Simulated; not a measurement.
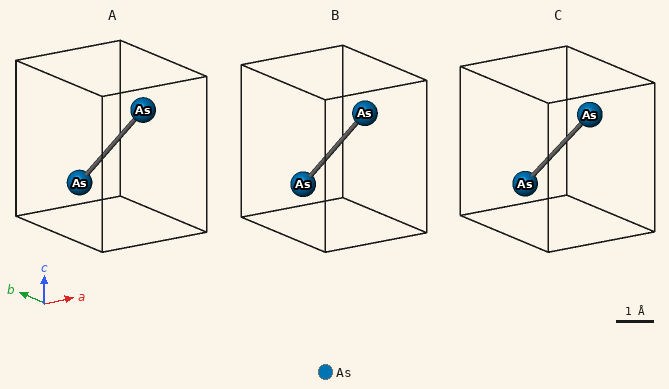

3 geometries from one relaxation of solid As (a generated structure, set up in P6_3/mmc), in shuffled order. Style: ball-and-stick. Shown: the cell of the calculation, from a free direction.

Phase: hcp.

Method: DFT, RPBE, plane waves (420 eV) with PAW, scalar-relativistic. (plane-wave cutoff 420 eV; k-point mesh 12 × 12 × 7; occupations fermi dirac; smearing width 0.1 eV; no spin polarisation; cell and atoms relaxed; force threshold 0.01 eV/Å; at most 60 steps)

**Order the frames from highest to lowest energy.**

B, A, C. They are steps 0, 2, 13, at +61.5 meV per cell of the calculation, +10.4 meV per cell of the calculation relative to the last. No atom moves by more than 0.005 Å relative to the cell. Cell: a = b 2.958 → 3.099 Å (+4.8 %), c 4.830 → 4.722 Å (−2.2 %). Volume +7.3 %. Near-neighbour distances that change, for instance: As–As 2.958 → 3.099 Å, As–As 2.958 → 2.963 Å. Bond angles that change, for instance: As–As–As 109.5° → 105.7°, As–As–As 60.0° → 63.1°. The space group stays P6_3/mmc (No. 194). After 10 accepted moves (13 points after the start) the energy has fallen by 61.5 meV per cell of the calculation. All forces vanish by symmetry, so only the cell relaxes. The pressure goes from 6.40 to 0.00 GPa. The line search rejected the trial step at point 7 of the run, counted from 0. The SCF was repeated twice at an unchanged geometry on a basis and grid sized afresh for the cell, which shifted the energy by 0.6 meV per cell of the calculation at most.

Timing: the RPBE relaxation behind this (2 atoms in its input) took 19 s of wall time on 2 threads of Intel Xeon Platinum 8488C (Sapphire Rapids). The host was shared with other jobs. The program was a development build.
